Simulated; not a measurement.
## Electronic structure of FeBO$_{3}$ in real space

```
Fe B O
1.0
    -2.31300    4.00623    0.00000
     4.62600    0.00000    0.00000
     0.00000    0.00000  -14.49300
Fe B O
6 6 18
Direct
  0.33333 0.66667 0.66667
  0.66667 0.33333 0.33333
  0.00000 0.00000 0.00000
  0.66667 0.33333 0.83333
  0.00000 0.00000 0.50000
  0.33333 0.66667 0.16667
  0.00000 0.00000 0.75000
  0.33333 0.66667 0.41667
  0.66667 0.33333 0.08333
  0.33333 0.66667 0.91667
  0.66667 0.33333 0.58333
  0.00000 0.00000 0.25000
  0.00000 0.29798 0.75000
  0.33333 0.96464 0.41667
  0.66667 0.63131 0.08333
  0.29798 0.00000 0.75000
  0.63131 0.66667 0.41667
  0.96464 0.33333 0.08333
  0.70202 0.70202 0.75000
  0.03536 0.36869 0.41667
  0.36869 0.03536 0.08333
  0.33333 0.36869 0.91667
  0.66667 0.03536 0.58333
  0.00000 0.70202 0.25000
  0.03536 0.66667 0.91667
  0.36869 0.33333 0.58333
  0.70202 0.00000 0.25000
  0.63131 0.96464 0.91667
  0.96464 0.63131 0.58333
  0.29798 0.29798 0.25000
```

Space group R-3c; computed pressure about 5 GPa in this cell; spin-polarised.

Method: DFT, PBE, plane-wave PAW, default files, scalar-relativistic.

The density is the valence pseudo-density of a PAW calculation; it isn't the true density close to the nuclei.

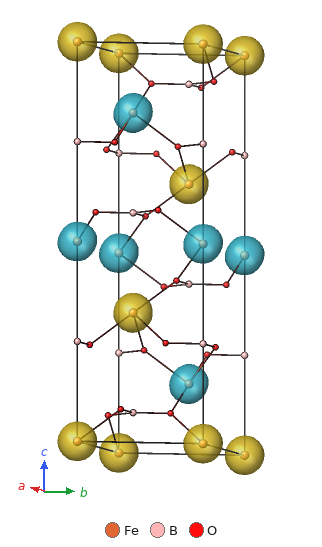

Figure 1. Isosurfaces of the spin density (up minus down) at +0.6 (yellow) and −0.6 e/Å³ (cyan), seen at an oblique angle. Sticks mark near contacts.

Which atoms carry the moments, and with what signs?

Answer. The spin density sits on Fe: +3.7 μB (×3) and −3.7 μB (×3) in one cell of 30 atoms: antiferromagnetic in this solution, which needn't be the ground state, with every nearest magnetic neighbour opposed. The cell of the calculation (10 atoms) carries 0.0 μB of net spin moment.

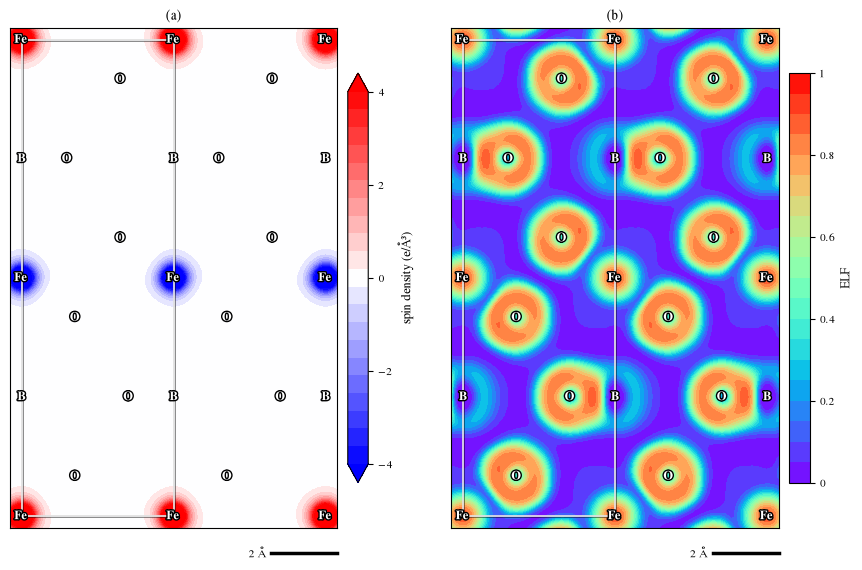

Figure 2. (a) spin density (up minus down); (b) electron localisation function on the (010) plane of the cell of the magnetic structure.

Read the bonding off the picture.

Answer. Atoms in the plane: Fe, B and O.
B–O (1.38 Å): the ELF peaks at about 0.90 between the atoms; a shared but strongly polarised pair.
Fe–O (2.03 Å): the ELF peaks at about 0.85 in the valence shell of O, 0.6 Å from its nucleus, and is about 0.20 at the midpoint; no shared electron pair shows on this line.
The features right at Fe lie inside the PAW spheres, where the map follows smoothed inner orbitals and isn't to be read closely.

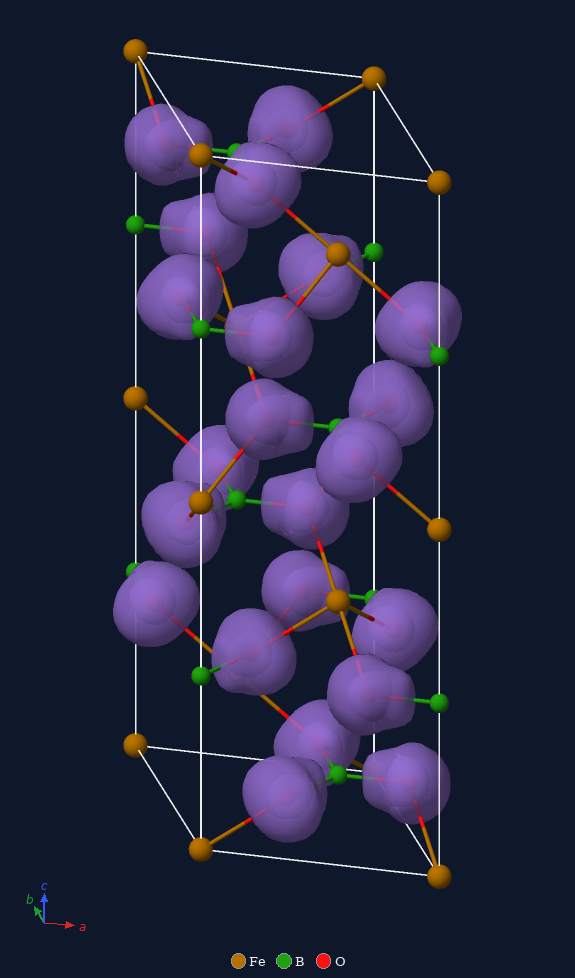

Figure 3. Isosurface of the electron localisation function at 0.75 (purple), seen at an oblique angle. Core shells and regions of very low density are left out. Sticks mark near contacts.

Identify the bonds, lone pairs and shells in this picture.

Answer. At this value the surface marks out 18 regions on O in which the atom's valence shell and bonds are merged, counted in one cell of 30 atoms. Any copies at cell faces, edges or corners count once.

The run behind this (10 atoms in its input) took 72 s of wall time on 4 threads of Intel Xeon Platinum 8488C (Sapphire Rapids), with a peak memory of 1.9 GiB. Command: `dft run input.yaml --threads 4 --pin off --max-ram 8192MiB --backend cpu --events-out ev --progress --plain --runs-dir out`. The host was shared, so the time is rough. The program was a development build.
